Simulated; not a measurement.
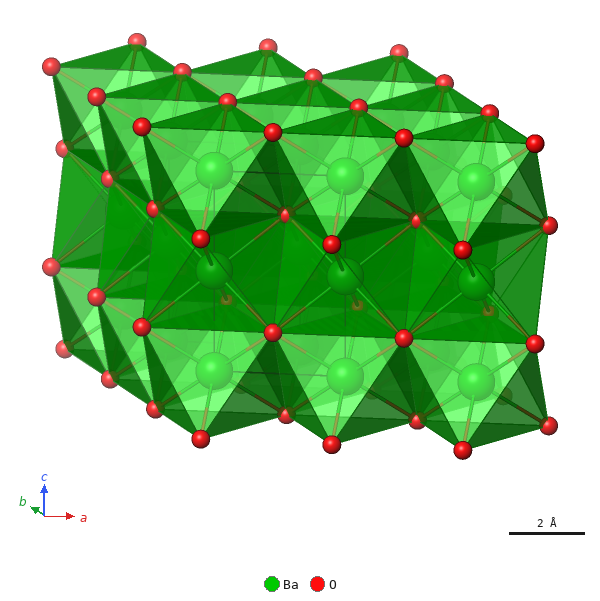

The structure as given in the input (polyhedral view of the cell of the calculation, repeated 2 × 2 × 1, seen slightly off an axis; polyhedra are completed across the faces of the cell). An atom can appear more than once, as a periodic image.

# BaO: geometry relaxation (part 1 of 2)

- system: BaO (P6₃/mmc, 4 atoms in the cell)
- method: DFT, LDA, PAW with the program's default frozen-core files, scalar-relativistic, no spin polarisation

The structure was built on a prototype by a generator; it need not be a known phase. Its volume is 0.75 times that of the source entry. It belongs to a series of runs on one base structure; here: NiAs relaxed under pressure, PAW files.

## Input
```yaml
crystal:
  lattice:
    - [3.5584685194, 0.0, 0.0]
    - [-1.7792342597, 3.0817241364, 0.0]
    - [0.0, 0.0, 5.5156262052]
  atoms:
    - { symbol: Ba, position: [0.0, 0.0, 0.0] }
    - { symbol: Ba, position: [0.0, 0.0, 0.5] }
    - { symbol: O, position: [0.3333333333, 0.6666666667, 0.25] }
    - { symbol: O, position: [0.6666666667, 0.3333333333, 0.75] }
kpoints:
  mp_grid: { grid: [9, 9, 5] }
scf:
  occupations: { method: fermi_dirac, width: 0.1 }
hamiltonian:
  xc: lda
  pseudopotentials: { kind: paw }
output:
  forces: true
  stress: true
  eigenvalues: true
relax:
  f_tol: 0.005
  max_steps: 40
  cell: { p_target: 46.0, stress_tol: 0.03 }
```

Hardware: 1 thread of AMD EPYC (Zen 3), 64 GiB of memory available, shared host.

Run as:
```bash
dft run input.yaml --threads 1 --pin off --max-ram 3584MiB --backend cpu --events-out ev --progress --plain --runs-dir out
```

## Log
```
Engine: dft, x86_64-unknown-linux-gnu
Pseudopotentials: kind: paw
Pseudopotential: Ba, paw, valence charge 10, recommended cutoff 420 eV (normal), Ba.paw
Pseudopotential: O, paw, valence charge 6, recommended cutoff 420 eV (normal), O.paw
Functional definition: SPW92
  exchange = slater_x
  correlation = pw_c
Crystal: 4 atoms, lattice volume = 60.486 Å³
Basis set: ecut = 420 eV, 1153 PW (Γ)
Bands: 20, of which v1, the nominal top of the filled ones, is band 16 counted from 1 (15 counted from 0)
Symmetry: 24 space group operations
Space group: P63/mmc (ITA 194), of the structure as read, at distance tolerance 3.9e-5 Å
k-points: 36 of 405
Non-local potential: Ba, projectors of the file, l = 0: 3, l = 1: 2, l = 2: 2, l = 3: 2
Non-local potential: O, projectors of the file, l = 0: 2, l = 1: 2, l = 2: 1
PAW form: soft (Blöchl's): semilocal exchange-correlation on the pseudo side does not see the compensation charge
PAW frozen core: Ba, regenerated for the run's functional, and the local potential with it (the file was generated under x = pbe(κ = 0.804, μ = 0.2195149727645171), c = pbe(β = 0.06672455060314922))
PAW frozen core: O, regenerated for the run's functional, and the local potential with it (the file was generated under x = pbe(κ = 0.804, μ = 0.2195149727645171), c = pbe(β = 0.06672455060314922))
PAW one-centre angular grid: Ba, 194 points (default); XC on 64 Gauss nodes
PAW one-centre angular grid: O, 110 points (default); XC on 64 Gauss nodes
Initial density: superposition of atomic densities (neutral atoms: chi_scale 0, normalization atom), corrected by the library's trained network
Initial wavefunctions: pseudopotential atomic-orbital guess
Functional: x = slater, c = lda
SCF iter   1: F=—  HF=-12672.273233 eV  |F-HF|=—  |Δ(HF+E_count)|=         —  Δρ=1.71e-2  dr2=1.73e-1  ethr=1.77e-3  ⟨swp⟩=8.5  Hψ=4424  notcnv=0
preconditioner: auto → Resta (q_TF=auto, 2.454 Å⁻¹)  ε∞=4.3  [insulator: Δε(μ)=1.627 eV  Ē_g=14.951 eV  σ=0.100 eV  W_gap=1.00  n_scr=22 (ndim 8)  ℏωp=27.0 eV  f_vac=0.000  D(μ)=0.00/eV (n_scr^D=0)  ε∞_Penn≈4.3]
SCF iter   2: F=—  HF=-12672.235598 eV  |F-HF|=—  |Δ(HF+E_count)|=   3.76e-2  Δρ=7.38e-3  dr2=1.48e-2  ethr=5.39e-4  ⟨swp⟩=2.1  Hψ=1379  notcnv=0
SCF iter   3: F=—  HF=-12672.231978 eV  |F-HF|=—  |Δ(HF+E_count)|=   3.62e-3  Δρ=2.62e-3  dr2=2.09e-3  ethr=4.62e-5  ⟨swp⟩=2.0  Hψ=1099  notcnv=0
SCF iter   4: F=—  HF=-12672.231403 eV  |F-HF|=—  |Δ(HF+E_count)|=   5.75e-4  Δρ=3.46e-4  dr2=5.63e-5  ethr=6.54e-6  ⟨swp⟩=2.3  Hψ=1299  notcnv=0
SCF iter   5: F=—  HF=-12672.231402 eV  |F-HF|=—  |Δ(HF+E_count)|=   1.24e-6  Δρ=4.52e-5  dr2=1.57e-6  ethr=1.76e-7  ⟨swp⟩=2.0  Hψ=1018  notcnv=0
SCF iter   6: F=-12672.231402 eV  HF=-12672.231402 eV  |F-HF|=4.03e-9  |Δ(HF+E_count)|=   3.60e-7  Δρ=7.79e-6  dr2=4.56e-8  ethr=3.13e-10  ⟨swp⟩=7.1  Hψ=4025  notcnv=0
SCF 1 converged in 6 iterations: F = -12672.231402 eV  dr2 = 4.56e-8
  greatest PAW one-centre occupation: 0.957 electrons in one spin orbital (limit 2), on the Ba atom at site 1 (counted from 0), in its partial waves of l = 0
relax step   1: F+E_penalty+E_count = -12672.23140222 eV  Δ(F+E_penalty+E_count) = +0.000e0 eV  max|allowed force component| = 2.313e-17 eV/Å  Δτ_max = 0.0000 Å  P = +44.773 GPa  Ω = 60.486 Å³  (6 SCF iters, dr2 threshold 1.00e-7 eV, accepted)
Crystal: 4 atoms, lattice volume = 59.748 Å³
Basis set: ecut = 420 eV, 1135 PW (Γ)
Initial density: handed on by an earlier stage of this run
Initial wavefunctions: those handed on with the density
iter 1 solved again at ethr=2.16e-4 eV; its pass at ethr=3.10e-3 eV (dr2=6.90e-2 eV) is discarded
SCF iter   1: F=—  HF=-12672.584683 eV  |F-HF|=—  |Δ(HF+E_count)|=         —  Δρ=1.00e-2  dr2=7.14e-2  ethr=2.16e-4  ⟨swp⟩=1.6  Hψ=5409  notcnv=0
preconditioner: auto → Resta (q_TF=auto, 2.459 Å⁻¹)  ε∞=4.3  [insulator: Δε(μ)=1.825 eV  Ē_g=15.058 eV  σ=0.100 eV  W_gap=1.00  n_scr=22 (ndim 8)  ℏωp=27.2 eV  f_vac=0.000  D(μ)=0.00/eV (n_scr^D=0)  ε∞_Penn≈4.3]
SCF iter   2: F=—  HF=-12672.563773 eV  |F-HF|=—  |Δ(HF+E_count)|=   2.09e-2  Δρ=5.02e-3  dr2=1.71e-2  ethr=2.16e-4  ⟨swp⟩=2.5  Hψ=1376  notcnv=0
SCF iter   3: F=—  HF=-12672.558464 eV  |F-HF|=—  |Δ(HF+E_count)|=   5.31e-3  Δρ=2.40e-3  dr2=4.67e-3  ethr=5.36e-5  ⟨swp⟩=2.5  Hψ=1375  notcnv=0
SCF iter   4: F=—  HF=-12672.556686 eV  |F-HF|=—  |Δ(HF+E_count)|=   1.78e-3  Δρ=4.09e-4  dr2=5.84e-5  ethr=1.46e-5  ⟨swp⟩=2.1  Hψ=1267  notcnv=0
SCF iter   5: F=—  HF=-12672.556674 eV  |F-HF|=—  |Δ(HF+E_count)|=   1.21e-5  Δρ=4.18e-5  dr2=1.23e-6  ethr=1.83e-7  ⟨swp⟩=2.4  Hψ=1263  notcnv=0
SCF iter   6: F=-12672.556674 eV  HF=-12672.556674 eV  |F-HF|=1.52e-8  |Δ(HF+E_count)|=   1.41e-7  Δρ=1.19e-5  dr2=5.13e-8  ethr=1.25e-9  ⟨swp⟩=8.8  Hψ=4524  notcnv=0
SCF 2 converged in 6 iterations: F = -12672.556674 eV  dr2 = 5.13e-8
  greatest PAW one-centre occupation: 0.958 electrons in one spin orbital (limit 2), on the Ba atom at site 1 (counted from 0), in its partial waves of l = 0
relax step   2: F+E_penalty+E_count = -12672.55667406 eV  Δ(F+E_penalty+E_count) = -3.253e-1 eV  max|allowed force component| = 7.401e-17 eV/Å  Δτ_max = 0.0000 Å  P = +44.858 GPa  Ω = 59.748 Å³  energy of the carried Pulay correction = +1.956e-3 eV  (6 SCF iters, dr2 threshold 4.00e-7 eV, accepted)
Crystal: 4 atoms, lattice volume = 58.405 Å³
Basis set: ecut = 420 eV, 1161 PW (Γ)
iter 1 solved again at ethr=1.09e-4 eV; its pass at ethr=3.10e-3 eV (dr2=3.47e-2 eV) is discarded
SCF iter   1: F=—  HF=-12672.368030 eV  |F-HF|=—  |Δ(HF+E_count)|=         —  Δρ=7.26e-3  dr2=3.66e-2  ethr=1.09e-4  ⟨swp⟩=2.0  Hψ=5971  notcnv=0
preconditioner: auto → Resta (q_TF=auto, 2.468 Å⁻¹)  ε∞=4.3  [insulator: Δε(μ)=1.603 eV  Ē_g=15.045 eV  σ=0.100 eV  W_gap=1.00  n_scr=22 (ndim 8)  ℏωp=27.5 eV  f_vac=0.000  D(μ)=0.00/eV (n_scr^D=0)  ε∞_Penn≈4.3]
SCF iter   2: F=—  HF=-12672.356857 eV  |F-HF|=—  |Δ(HF+E_count)|=   1.12e-2  Δρ=3.72e-3  dr2=1.09e-2  ethr=1.09e-4  ⟨swp⟩=2.1  Hψ=1047  notcnv=0
SCF iter   3: F=—  HF=-12672.353772 eV  |F-HF|=—  |Δ(HF+E_count)|=   3.09e-3  Δρ=2.02e-3  dr2=2.22e-3  ethr=3.42e-5  ⟨swp⟩=2.0  Hψ=1252  notcnv=0
SCF iter   4: F=—  HF=-12672.353156 eV  |F-HF|=—  |Δ(HF+E_count)|=   6.16e-4  Δρ=4.79e-4  dr2=6.25e-5  ethr=6.92e-6  ⟨swp⟩=2.2  Hψ=1224  notcnv=0
SCF iter   5: F=—  HF=-12672.353147 eV  |F-HF|=—  |Δ(HF+E_count)|=   9.06e-6  Δρ=1.62e-4  dr2=1.49e-5  ethr=1.95e-7  ⟨swp⟩=2.2  Hψ=1316  notcnv=0
SCF iter   6: F=—  HF=-12672.353141 eV  |F-HF|=—  |Δ(HF+E_count)|=   5.50e-6  Δρ=3.00e-5  dr2=5.04e-7  ethr=4.66e-8  ⟨swp⟩=2.1  Hψ=1270  notcnv=0
SCF iter   7: F=-12672.353141 eV  HF=-12672.353141 eV  |F-HF|=1.32e-8  |Δ(HF+E_count)|=   2.10e-7  Δρ=6.59e-6  dr2=1.93e-8  ethr=1.25e-9  ⟨swp⟩=8.7  Hψ=4679  notcnv=0
SCF 3 converged in 7 iterations: F = -12672.353141 eV  dr2 = 1.93e-8
relax step   3: F+E_penalty+E_count = -12672.35314119 eV  Δ(F+E_penalty+E_count) = +2.035e-1 eV  max|allowed force component| = 9.830e-18 eV/Å  Δτ_max = 0.0000 Å  P = +48.448 GPa  Ω = 58.405 Å³  energy of the carried Pulay correction = +6.169e-3 eV  (7 SCF iters, dr2 threshold 4.00e-7 eV, accepted)
Crystal: 4 atoms, lattice volume = 58.744 Å³
Basis set: ecut = 420 eV, 1185 PW (Γ)
iter 1 solved again at ethr=1.87e-5 eV; its pass at ethr=3.10e-3 eV (dr2=5.97e-3 eV) is discarded
SCF iter   1: F=—  HF=-12672.479777 eV  |F-HF|=—  |Δ(HF+E_count)|=         —  Δρ=2.77e-3  dr2=5.76e-3  ethr=1.87e-5  ⟨swp⟩=2.8  Hψ=5830  notcnv=0
preconditioner: auto → Resta (q_TF=auto, 2.466 Å⁻¹)  ε∞=4.3  [insulator: Δε(μ)=1.405 eV  Ē_g=14.984 eV  σ=0.100 eV  W_gap=1.00  n_scr=22 (ndim 8)  ℏωp=27.4 eV  f_vac=0.000  D(μ)=0.00/eV (n_scr^D=0)  ε∞_Penn≈4.3]
SCF iter   2: F=—  HF=-12672.478012 eV  |F-HF|=—  |Δ(HF+E_count)|=   1.77e-3  Δρ=1.56e-3  dr2=2.03e-3  ethr=1.80e-5  ⟨swp⟩=1.1  Hψ=768  notcnv=0
SCF iter   3: F=—  HF=-12672.477321 eV  |F-HF|=—  |Δ(HF+E_count)|=   6.91e-4  Δρ=6.98e-4  dr2=2.13e-4  ethr=6.34e-6  ⟨swp⟩=2.0  Hψ=1274  notcnv=0
SCF iter   4: F=—  HF=-12672.477264 eV  |F-HF|=—  |Δ(HF+E_count)|=   5.65e-5  Δρ=2.27e-4  dr2=1.59e-5  ethr=6.66e-7  ⟨swp⟩=2.1  Hψ=1292  notcnv=0
SCF iter   5: F=—  HF=-12672.477263 eV  |F-HF|=—  |Δ(HF+E_count)|=   9.69e-7  Δρ=9.07e-5  dr2=5.25e-6  ethr=4.96e-8  ⟨swp⟩=2.2  Hψ=1346  notcnv=0
SCF iter   6: F=—  HF=-12672.477262 eV  |F-HF|=—  |Δ(HF+E_count)|=   1.82e-6  Δρ=2.57e-5  dr2=4.43e-7  ethr=1.64e-8  ⟨swp⟩=2.7  Hψ=1496  notcnv=0
SCF iter   7: F=-12672.477261 eV  HF=-12672.477261 eV  |F-HF|=7.13e-9  |Δ(HF+E_count)|=   1.62e-7  Δρ=4.14e-6  dr2=9.96e-9  ethr=1.25e-9  ⟨swp⟩=8.0  Hψ=4441  notcnv=0
SCF 4 converged in 7 iterations: F = -12672.477261 eV  dr2 = 9.96e-9
relax step   4: F+E_penalty+E_count = -12672.47726148 eV  Δ(F+E_penalty+E_count) = -1.241e-1 eV  max|allowed force component| = 3.701e-17 eV/Å  Δτ_max = 0.0000 Å  P = +45.689 GPa  Ω = 58.744 Å³  energy of the carried Pulay correction = +4.734e-3 eV  (7 SCF iters, dr2 threshold 4.00e-7 eV, accepted)
Crystal: 4 atoms, lattice volume = 58.609 Å³
iter 1 solved again at ethr=4.99e-7 eV; its pass at ethr=3.10e-3 eV (dr2=1.60e-4 eV) is discarded
SCF iter   1: F=—  HF=-12672.439811 eV  |F-HF|=—  |Δ(HF+E_count)|=         —  Δρ=5.78e-4  dr2=2.54e-4  ethr=4.99e-7  ⟨swp⟩=3.1  Hψ=5450  notcnv=0
preconditioner: auto → Resta (q_TF=auto, 2.467 Å⁻¹)  ε∞=4.4  [insulator: Δε(μ)=1.374 eV  Ē_g=14.990 eV  σ=0.100 eV  W_gap=1.00  n_scr=22 (ndim 8)  ℏωp=27.4 eV  f_vac=0.000  D(μ)=0.00/eV (n_scr^D=0)  ε∞_Penn≈4.4]
SCF iter   2: F=—  HF=-12672.439732 eV  |F-HF|=—  |Δ(HF+E_count)|=   7.87e-5  Δρ=3.05e-4  dr2=7.81e-5  ethr=4.99e-7  ⟨swp⟩=2.8  Hψ=1310  notcnv=0
SCF iter   3: F=—  HF=-12672.439705 eV  |F-HF|=—  |Δ(HF+E_count)|=   2.69e-5  Δρ=2.54e-4  dr2=3.07e-5  ethr=2.44e-7  ⟨swp⟩=2.0  Hψ=1242  notcnv=0
SCF iter   4: F=—  HF=-12672.439697 eV  |F-HF|=—  |Δ(HF+E_count)|=   7.99e-6  Δρ=3.25e-5  dr2=4.32e-7  ethr=9.59e-8  ⟨swp⟩=2.0  Hψ=1246  notcnv=0
SCF iter   5: F=-12672.439697 eV  HF=-12672.439697 eV  |F-HF|=1.14e-8  |Δ(HF+E_count)|=   8.29e-8  Δρ=6.96e-6  dr2=2.14e-8  ethr=1.25e-9  ⟨swp⟩=8.8  Hψ=4691  notcnv=0
SCF 5 converged in 5 iterations: F = -12672.439697 eV  dr2 = 2.14e-8
relax step   5: F+E_penalty+E_count = -12672.43969714 eV  Δ(F+E_penalty+E_count) = +3.756e-2 eV  max|allowed force component| = 4.915e-18 eV/Å  Δτ_max = 0.0000 Å  P = +46.033 GPa  Ω = 58.609 Å³  energy of the carried Pulay correction = +5.163e-3 eV  (5 SCF iters, dr2 threshold 4.00e-7 eV, accepted)
Crystal: 4 atoms, lattice volume = 58.615 Å³
iter 1 solved again at ethr=4.16e-10 eV; its pass at ethr=3.10e-3 eV (dr2=1.33e-7 eV) is discarded
SCF iter   1: F=—  HF=-12672.441279 eV  |F-HF|=—  |Δ(HF+E_count)|=         —  Δρ=1.72e-5  dr2=1.80e-7  ethr=4.16e-10  ⟨swp⟩=3.2  Hψ=5385  notcnv=0
preconditioner: auto → Resta (q_TF=auto, 2.467 Å⁻¹)  ε∞=4.4  [insulator: Δε(μ)=1.370 eV  Ē_g=14.990 eV  σ=0.100 eV  W_gap=1.00  n_scr=22 (ndim 8)  ℏωp=27.4 eV  f_vac=0.000  D(μ)=0.00/eV (n_scr^D=0)  ε∞_Penn≈4.4]
SCF iter   2: F=—  HF=-12672.441279 eV  |F-HF|=—  |Δ(HF+E_count)|=   4.18e-8  Δρ=7.94e-6  dr2=4.15e-8  ethr=4.16e-10  ⟨swp⟩=2.2  Hψ=1215  notcnv=0
SCF iter   3: F=—  HF=-12672.441279 eV  |F-HF|=—  |Δ(HF+E_count)|=   9.84e-9  Δρ=4.37e-6  dr2=1.36e-8  ethr=1.30e-10  ⟨swp⟩=2.2  Hψ=1240  notcnv=0
SCF iter   4: F=-12672.441279 eV  HF=-12672.441279 eV  |F-HF|=1.27e-11  |Δ(HF+E_count)|=   3.80e-9  Δρ=6.29e-7  dr2=1.39e-10  ethr=2.64e-11  ⟨swp⟩=6.3  Hψ=3499  notcnv=0
SCF 6 converged in 4 iterations: F = -12672.441279 eV  dr2 = 1.39e-10
relax step   6: F+E_penalty+E_count = -12672.44127894 eV  Δ(F+E_penalty+E_count) = -1.582e-3 eV  max|allowed force component| = 1.156e-18 eV/Å  Δτ_max = 0.0000 Å  P = +46.000 GPa  Ω = 58.615 Å³  energy of the carried Pulay correction = +5.142e-3 eV  (4 SCF iters, dr2 threshold 8.44e-9 eV, accepted)
Initial wavefunctions: pseudopotential atomic-orbital guess (no wavefunctions were taken with the density)
iter 1 solved again at ethr=1.01e-6 eV; its pass at ethr=3.10e-3 eV (dr2=3.23e-4 eV) is discarded
SCF iter   1: F=—  HF=-12672.468925 eV  |F-HF|=—  |Δ(HF+E_count)|=         —  Δρ=1.29e-3  dr2=1.43e-4  ethr=1.01e-6  ⟨swp⟩=2.5  Hψ=5914  notcnv=0
preconditioner: auto → Resta (q_TF=auto, 2.467 Å⁻¹)  ε∞=4.3  [insulator: Δε(μ)=1.369 eV  Ē_g=14.990 eV  σ=0.100 eV  W_gap=1.00  n_scr=22 (ndim 8)  ℏωp=27.4 eV  f_vac=0.000  D(μ)=0.00/eV (n_scr^D=0)  ε∞_Penn≈4.3]
SCF iter   2: F=—  HF=-12672.468999 eV  |F-HF|=—  |Δ(HF+E_count)|=   7.43e-5  Δρ=6.39e-4  dr2=3.81e-5  ethr=4.48e-7  ⟨swp⟩=2.1  Hψ=949  notcnv=0
SCF iter   3: F=—  HF=-12672.469028 eV  |F-HF|=—  |Δ(HF+E_count)|=   2.86e-5  Δρ=2.42e-4  dr2=7.93e-6  ethr=1.19e-7  ⟨swp⟩=2.0  Hψ=1043  notcnv=0
SCF iter   4: F=—  HF=-12672.469029 eV  |F-HF|=—  |Δ(HF+E_count)|=   1.04e-6  Δρ=1.18e-5  dr2=5.46e-8  ethr=2.48e-8  ⟨swp⟩=2.0  Hψ=1199  notcnv=0
SCF iter   5: F=—  HF=-12672.469029 eV  |F-HF|=—  |Δ(HF+E_count)|=   8.27e-7  Δρ=1.63e-6  dr2=1.71e-9  ethr=1.71e-10  ⟨swp⟩=2.8  Hψ=1278  notcnv=0
SCF iter   6: F=—  HF=-12672.469029 eV  |F-HF|=—  |Δ(HF+E_count)|=  1.44e-10  Δρ=3.01e-7  dr2=3.90e-11  ethr=5.33e-12  ⟨swp⟩=2.2  Hψ=1233  notcnv=0
SCF iter   7: F=-12672.469029 eV  HF=-12672.469029 eV  |F-HF|=1.82e-12  |Δ(HF+E_count)|=  1.27e-11  Δρ=3.86e-8  dr2=7.59e-13  ethr=1.00e-12  ⟨swp⟩=6.2  Hψ=3402  notcnv=0
SCF 7 converged in 7 iterations: F = -12672.469029 eV  dr2 = 7.59e-13
relax step   7: F+E_penalty+E_count = -12672.46902944 eV  Δ(F+E_penalty+E_count) = -2.775e-2 eV  max|allowed force component| = 4.915e-18 eV/Å  Δτ_max = 0.0000 Å  P = +46.473 GPa  Ω = 58.615 Å³  stress off target by 1.76e0 GPa  SCF on the basis re-selected at this cell (its energy is not comparable with the rows above)  (7 SCF iters)
basis re-selected at this cell: Δ(F+E_penalty+E_count) = -2.775e-2 eV, ΔP = +0.473 GPa vs the last step (what re-selecting the basis moved, of the pressure what is left beyond the Pulay correction that the steps carried, after the strain that the cell walked since its last selection, with what the two solves' SCF thresholds leave and, on support functions, any second-order correction that the steps lacked; it is no measure of the basis error at this ecutwfc). The dense FFT grid was sized anew with the basis: this SCF ran on 24×24×45 points, the steps before it on 24×24×40, so part of this shift can come from that change (see relax.cell in the input reference). This SCF's stress stands 1.76e0 GPa from its target on what of the cell is left free (relax.cell.stress_tol is 3.00e-2 GPa) and its largest allowed force component is 4.92e-18 eV/Å (relax.f_tol is 5.00e-3 eV/Å): not within both, so this SCF does not close the relaxation
Crystal: 4 atoms, lattice volume = 58.605 Å³
iter 1 solved again at ethr=2.76e-6 eV; its pass at ethr=3.10e-3 eV (dr2=8.83e-4 eV) is discarded
SCF iter   1: F=—  HF=-12672.469532 eV  |F-HF|=—  |Δ(HF+E_count)|=         —  Δρ=1.04e-3  dr2=8.51e-4  ethr=2.76e-6  ⟨swp⟩=2.2  Hψ=5001  notcnv=0
preconditioner: auto → Resta (q_TF=auto, 2.467 Å⁻¹)  ε∞=4.4  [insulator: Δε(μ)=1.322 eV  Ē_g=14.977 eV  σ=0.100 eV  W_gap=1.00  n_scr=22 (ndim 8)  ℏωp=27.4 eV  f_vac=0.000  D(μ)=0.00/eV (n_scr^D=0)  ε∞_Penn≈4.4]
SCF iter   2: F=—  HF=-12672.469268 eV  |F-HF|=—  |Δ(HF+E_count)|=   2.63e-4  Δρ=5.86e-4  dr2=2.92e-4  ethr=2.66e-6  ⟨swp⟩=1.0  Hψ=735  notcnv=0
SCF iter   3: F=—  HF=-12672.469158 eV  |F-HF|=—  |Δ(HF+E_count)|=   1.11e-4  Δρ=1.88e-4  dr2=1.48e-5  ethr=9.12e-7  ⟨swp⟩=2.1  Hψ=1246  notcnv=0
SCF iter   4: F=—  HF=-12672.469155 eV  |F-HF|=—  |Δ(HF+E_count)|=   3.13e-6  Δρ=7.24e-5  dr2=1.78e-6  ethr=4.63e-8  ⟨swp⟩=2.0  Hψ=1212  notcnv=0
SCF iter   5: F=-12672.469154 eV  HF=-12672.469154 eV  |F-HF|=5.09e-8  |Δ(HF+E_count)|=   2.84e-7  Δρ=1.25e-5  dr2=1.22e-7  ethr=1.25e-9  ⟨swp⟩=6.5  Hψ=3731  notcnv=0
SCF 8 converged in 5 iterations: F = -12672.469154 eV  dr2 = 1.22e-7
relax step   8: F+E_penalty+E_count = -12672.46915418 eV  Δ(F+E_penalty+E_count) = -1.247e-4 eV  max|allowed force component| = 5.551e-17 eV/Å  Δτ_max = 0.0000 Å  P = +46.084 GPa  Ω = 58.605 Å³  energy of the carried Pulay correction = -1.441e-5 eV  (5 SCF iters, dr2 threshold 4.00e-7 eV, accepted)
Crystal: 4 atoms, lattice volume = 58.618 Å³
iter 1 solved again at ethr=1.02e-8 eV; its pass at ethr=3.10e-3 eV (dr2=3.25e-6 eV) is discarded
SCF iter   1: F=—  HF=-12672.472938 eV  |F-HF|=—  |Δ(HF+E_count)|=         —  Δρ=7.50e-5  dr2=4.39e-6  ethr=1.02e-8  ⟨swp⟩=2.1  Hψ=4457  notcnv=0
preconditioner: auto → Resta (q_TF=auto, 2.466 Å⁻¹)  ε∞=4.4  [insulator: Δε(μ)=1.319 eV  Ē_g=14.978 eV  σ=0.100 eV  W_gap=1.00  n_scr=22 (ndim 8)  ℏωp=27.4 eV  f_vac=0.000  D(μ)=0.00/eV (n_scr^D=0)  ε∞_Penn≈4.4]
SCF iter   2: F=—  HF=-12672.472937 eV  |F-HF|=—  |Δ(HF+E_count)|=   1.23e-6  Δρ=3.97e-5  dr2=1.35e-6  ethr=1.02e-8  ⟨swp⟩=2.2  Hψ=1254  notcnv=0
SCF iter   3: F=—  HF=-12672.472937 eV  |F-HF|=—  |Δ(HF+E_count)|=   4.05e-7  Δρ=3.34e-5  dr2=5.53e-7  ethr=4.22e-9  ⟨swp⟩=2.1  Hψ=1182  notcnv=0
SCF iter   4: F=-12672.472937 eV  HF=-12672.472937 eV  |F-HF|=5.00e-10  |Δ(HF+E_count)|=   1.34e-7  Δρ=4.51e-6  dr2=6.30e-9  ethr=2.02e-10  ⟨swp⟩=3.7  Hψ=3229  notcnv=0
SCF 9 converged in 4 iterations: F = -12672.472937 eV  dr2 = 6.30e-9
```

Run time: the run behind this (4 atoms in its input) needed 48 s on one thread of AMD EPYC 7R43 (Zen 3). The machine was shared, so the time is rough. The program was a development build.
